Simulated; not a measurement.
## BN: field-gradient calculation

The run: field-gradient calculation of BN (4 atoms in the cell). Method and program: DFT, PBE, plane waves, PAW, no spin polarisation.

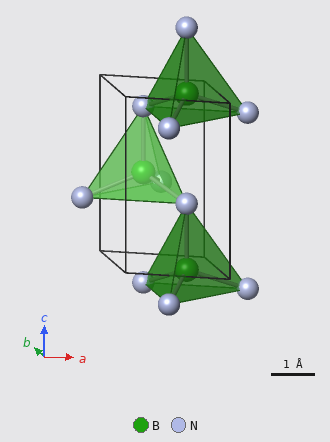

Figure 1. The structure (polyhedral view of the cell of the calculation, seen slightly off an axis; polyhedra are completed across the faces of the cell).

**Results in brief**

| quantity | value |
| --- | --- |
| outcome | converged |
| space group (tolerance 0.01 Å) | P6₃mc (186) |
| electrons treated | 16 |
| free energy | −1084.4709 eV |
| Fermi energy | 14.096 eV |
| gap on the k-point mesh | 5.18 eV |
| pressure | 7.95 GPa |
| field gradient V_zz (10²¹ V/m²) | B 0.0770, B 0.0770, N 0.48, N 0.48 |
| largest force (length of the vector) | under 0.001 eV/Å |
| hardware | 1 thread of Arm Neoverse V1, 24 GiB of memory available, shared host |
| wall time | 4.5 s |
| peak memory | 0.29 GiB |

**Notes**

Settings noted for this run: scf.initial_density.chi_scale = 0.1. The cell is under a pressure of 8.0 GPa at this level, so it is not at its volume of zero pressure.

**Input file**
```yaml
crystal:
  lattice:
    - [2.536, 0.0, 0.0]
    - [-1.268, 2.196240424, 0.0]
    - [0.0, 0.0, 4.199]
  atoms:
    - { symbol: B, position: [0.6666666667, 0.3333333333, 0.0002784272] }
    - { symbol: B, position: [0.3333333333, 0.6666666667, 0.5002784272] }
    - { symbol: "N", position: [0.6666666667, 0.3333333333, 0.3747215728] }
    - { symbol: "N", position: [0.3333333333, 0.6666666667, 0.8747215728] }
kpoints:
  mp_grid: { grid: [12, 12, 7] }
scf:
  occupations: { method: fermi_dirac, width: 0.02 }
  initial_density: { chi_scale: 0.1 }
hamiltonian:
  xc: pbe
  pseudopotentials: { kind: paw }
output:
  forces: true
  stress: true
  populations: true
  efg:
    quadrupole_moments_barn: { B: 0.04059, "N": 0.02044 }
    contact_densities: true
```

Command:
```bash
dft run input.yaml --threads 1 --pin off --max-ram 2560MiB --backend cpu --events-out ev --progress --plain --runs-dir out
```

**What the program printed**
```
Engine: dft, aarch64-unknown-linux-gnu
Pseudopotentials: kind: paw
Pseudopotential: B, paw, valence charge 3, recommended cutoff 420 eV (normal), B.paw
Pseudopotential: N, paw, valence charge 5, recommended cutoff 420 eV (normal), N.paw
Functional definition: PBE
  parameter kappa = 0.804
  parameter beta = 0.06672455060314922
  exchange = pbe_x(kappa = kappa, mu = beta*pi^2/3)
  correlation = pbe_c(beta = beta)
Crystal: 4 atoms, lattice volume = 23.387 Å³
Basis set: ecut = 420 eV, 465 PW (Γ), exchange–correlation on 36×36×60 points (8 copies of the dense FFT grid, shifted against one another)
Bands: 12, of which v1, the nominal top of the filled ones, is band 8 counted from 1 (7 counted from 0)
Symmetry: 12 space group operations
Space group: P63mc (ITA 186), of the structure as read, at distance tolerance 2.9e-5 Å
k-points: 76 of 1008 (time reversal used)
Non-local potential: B, projectors of the file, l = 0: 2, l = 1: 2, l = 2: 1
Non-local potential: N, projectors of the file, l = 0: 2, l = 1: 2, l = 2: 1
PAW form: soft (Blöchl's): semilocal exchange-correlation on the pseudo side does not see the compensation charge
PAW one-centre angular grid: B, 110 points (default); XC on 64 Gauss nodes
PAW one-centre angular grid: N, 110 points (default); XC on 64 Gauss nodes
Initial density: superposition of atomic densities (chi_scale 0.1, normalization cell, long waves kept (reshape's long-wave potential 0.00 eV rms))
Initial wavefunctions: pseudopotential atomic-orbital guess
Functional: x = pbe(κ = 0.804, μ = 0.2195149727645171), c = pbe(β = 0.06672455060314922)
SCF iter   1: F=—  HF=-1085.843240 eV  |F-HF|=—  |Δ(HF+E_count)|=         —  Δρ=1.48e-1  dr2=4.16e0  ethr=3.10e-3  ⟨swp⟩=4.9  Hψ=4880  notcnv=0
preconditioner: auto → none  [insulator: Δε(μ)=6.663 eV  Ē_g=18.268 eV  σ=0.020 eV  W_gap=1.00  n_scr=2 (ndim 8)  ℏωp=30.7 eV  f_vac=0.000  D(μ)=0.00/eV (n_scr^D=0)  ε∞_Penn≈3.8]
SCF iter   2: F=—  HF=-1084.588576 eV  |F-HF|=—  |Δ(HF+E_count)|=    1.25e0  Δρ=6.41e-2  dr2=5.06e-1  ethr=3.10e-3  ⟨swp⟩=2.6  Hψ=2521  notcnv=0
SCF iter   3: F=—  HF=-1084.478620 eV  |F-HF|=—  |Δ(HF+E_count)|=   1.10e-1  Δρ=2.30e-2  dr2=7.34e-2  ethr=3.10e-3  ⟨swp⟩=2.4  Hψ=1696  notcnv=0
SCF iter   4: F=—  HF=-1084.470665 eV  |F-HF|=—  |Δ(HF+E_count)|=   7.96e-3  Δρ=2.99e-3  dr2=8.14e-4  ethr=4.59e-4  ⟨swp⟩=3.0  Hψ=1824  notcnv=0
SCF iter   5: F=—  HF=-1084.470904 eV  |F-HF|=—  |Δ(HF+E_count)|=   2.39e-4  Δρ=3.86e-4  dr2=2.06e-5  ethr=5.09e-6  ⟨swp⟩=2.9  Hψ=1788  notcnv=0
SCF iter   6: F=—  HF=-1084.470899 eV  |F-HF|=—  |Δ(HF+E_count)|=   5.17e-6  Δρ=1.92e-5  dr2=2.06e-8  ethr=6.25e-10  ⟨swp⟩=4.8  Hψ=5202  notcnv=0
SCF iter   7: F=-1084.470899 eV  HF=-1084.470899 eV  |F-HF|=1.18e-9  |Δ(HF+E_count)|=   4.71e-8  Δρ=3.18e-6  dr2=1.88e-9  ethr=1.29e-10  ⟨swp⟩=1.6  Hψ=2796  notcnv=0
SCF 1 converged in 7 iterations: F = -1084.470899 eV  dr2 = 1.88e-9
  greatest PAW one-centre occupation: 0.789 electrons in one spin orbital (limit 2), on the N atom at site 3 (counted from 0), in its partial waves of l = 0
```

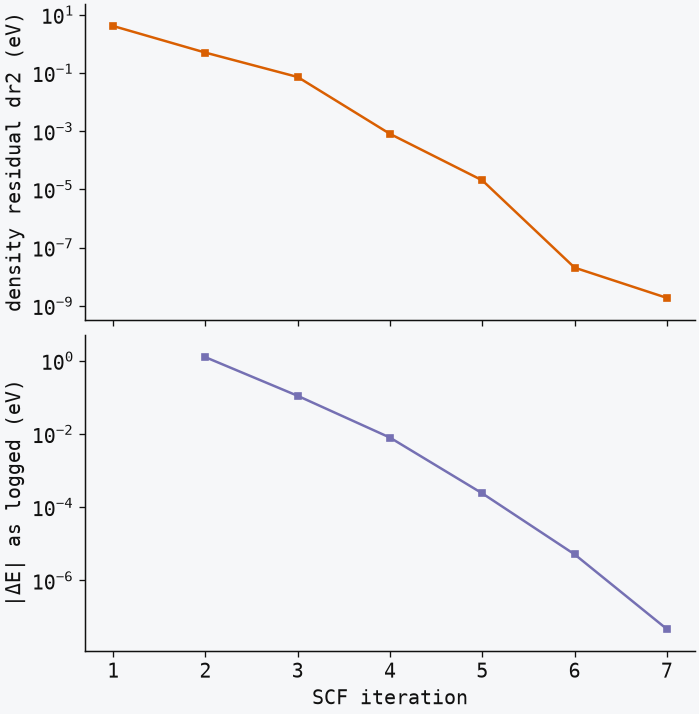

Figure 2. Convergence of the self-consistent field: density residual dr2 and size of the energy change against the SCF iteration. The residual falls at every step.

```
SCF converged after 7 iterations
Free energy (F): -1084.470899 eV
Harris-Foulkes:  -1084.470899 eV  (|F-HF|=1.18e-9)
Internal energy: -1084.470899 eV  (E = F + TS)
E sigma→0 (E₀):  -1084.470899 eV
Fermi energy:    14.096158 eV
--- Per-component energies (eV) ---
  E_band       = 54.700800
  E_kinetic    = 372.602303
  E_local      = -350.492935  (includes V_loc(G=0)·N_el)
  E_nonlocal   = 113.397565
  E_hartree    = 98.580024
  E_xc         = -187.253168
  E_vxc        = -232.935651  (∫ρ·V_xc dr)
  E_paw        = -413.030841  (= ΣΔE_a)
  E_vpaw       = -45.029907  (= ΣTr[D̂ρ^β])
  E_aug_tail   = 0.000204  (compensation charges beyond the density's cutoff)
  E_ewald      = -718.274053
  E_smearing   = -0.000000  (= −TS)
  E_closure    = 0.000000  (closes the sum)
  Σ components = -1084.470899   (vs F -1084.470899, Δ=0.00e0)
--- Forces (eV/Å), atoms counted from 1 ---
  atom   1  B      0.00000000     0.00000000    -0.00010194
  atom   2  B      0.00000000    -0.00000000    -0.00010194
  atom   3  N      0.00000000    -0.00000000     0.00009769
  atom   4  N      0.00000000     0.00000000     0.00009769
  max |Σ_I F_I| component: 8.51e-6 eV/Å
--- Stress (GPa, compression-positive) ---
        8.311671       0.000000       0.000000
       -0.000000       8.311671       0.000000
        0.000000       0.000000       7.229900
  P = ⅓ Tr σ = 7.9511 GPa (79.511 kbar)
--- PAW observables at the nuclei: V_zz in 10²¹ V/m², potentials from the cell's mean, atoms counted from 1 ---
  atom   1  B  V_zz =    +0.077019   η = 0.0000   by run symmetry: allowed   C_q = +0.0756 MHz
            electrostatic potential = -327.879125 V   contact ρ = 485.928404 e/Å³
  atom   2  B  V_zz =    +0.077019   η = 0.0000   by run symmetry: allowed   C_q = +0.0756 MHz
            electrostatic potential = -327.879125 V   contact ρ = 485.928404 e/Å³
  atom   3  N  V_zz =    +0.475447   η = 0.0000   by run symmetry: allowed   C_q = +0.2350 MHz
            electrostatic potential = -518.092263 V   contact ρ = 1411.262279 e/Å³
  atom   4  N  V_zz =    +0.475447   η = 0.0000   by run symmetry: allowed   C_q = +0.2350 MHz
            electrostatic potential = -518.092263 V   contact ρ = 1411.262279 e/Å³
--- Band table (eV; the first three rows and the last of 76) ---
  k-point 0: bands = ["-9.0239", "-4.8288", "0.4817", "9.3662", "9.3662", "11.2227", "11.5058", "11.5058", "19.9424", "19.9424", "20.1485", "21.1777"]
  k-point 1: bands = ["-8.9009", "-5.2682", "1.1390", "9.4532", "9.4532", "10.5448", "11.3737", "11.3737", "20.0907", "20.0907", "20.4419", "21.1717"]
  k-point 2: bands = ["-8.5347", "-6.1846", "2.6980", "8.8855", "9.7055", "9.7055", "11.0230", "11.0230", "20.5105", "20.5105", "20.8819", "21.1568"]
  k-point 75: bands = ["-3.5116", "-3.5116", "2.6600", "2.6600", "3.3055", "4.0997", "8.3337", "8.3337", "20.6745", "21.0541", "21.0541", "22.7471"]
--- Löwdin populations: 4 sites ---
  site symbol       q [e]
     0      B      2.6830
     1      B      2.6830
     2      N      5.2878
     3      N      5.2878
  spilling = 0.003645 (of n_electrons = 16.000000)
```

**File populations.tsv**
```
# site	symbol	l	j	q
# orbitals = lowdin
# n_electrons = 16.000000
# spilling = 0.003645
0	B	0_2S	-	0.639785
0	B	1_2P	-	2.043263
1	B	0_2S	-	0.639785
1	B	1_2P	-	2.043263
2	N	0_2S	-	1.179694
2	N	1_2P	-	4.108095
3	N	0_2S	-	1.179694
3	N	1_2P	-	4.108095
```

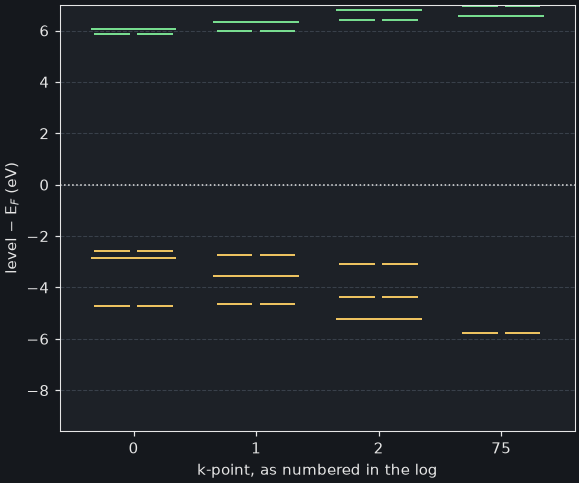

Figure 3. Kohn–Sham levels near the Fermi level (dotted) at the few k-points that the log prints; levels within 0.02 eV of each other stand side by side. Among these points the highest filled and lowest empty levels are 8.44 eV apart; the gap on the full mesh, 5.18 eV, has an edge at a point that isn't printed.
